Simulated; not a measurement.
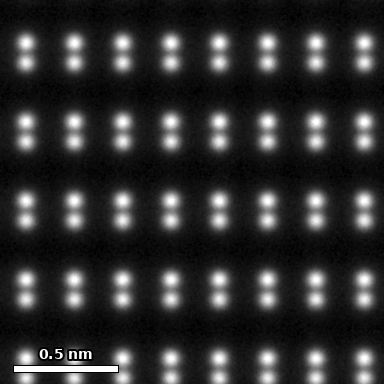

HAADF-like image of CdTe (F-43m, No. 216) along [211]. The image is simulated as a sum over atoms of Z^1.7, blurred by a 0.57 Å probe (no channelling). The probe carries 25 % of its weight in a tail 2.5 times as wide. The display is stretched by a gamma of 0.65; percentages refer to the linear signal. Shot noise was added. Atomic positions: the end point of a relaxation with the program, DFT, PAW plane waves, pbe; the starting structure was generated, so it need not be a known form of this composition.

Q: What can be read from this image?

A: The projected structure repeats with a cell of 2.34 × 3.82 Å, 90°; columns of different content but nearly equal brightness can make the image look more symmetric. The brightest columns (by a small margin) hold 1 Te per repeat; in falling brightness follow 1 Cd (about 90 %). Brightness is counted from the darkest point of the image. The closest visible columns (Cd and Te) are 0.95 Å apart in projection. Along the beam the structure repeats every 8.10 Å (by the cell; the image doesn't show it).

```csv
column,atoms along the beam per repeat,peak brightness
Te,1 Te,100 %
Cd,1 Cd,90 %
```

Time and hardware: the run behind this (2 atoms in its input) took 19 s of wall time on 2 threads of Arm Neoverse V1, with a peak memory of 0.4 GiB. Launch command: `dft run input.yaml --threads 2 --pin off --max-ram 2560MiB --backend cpu --events-out ev --progress --plain --runs-dir out`. The host was shared, so the time is rough. The program was a development build.
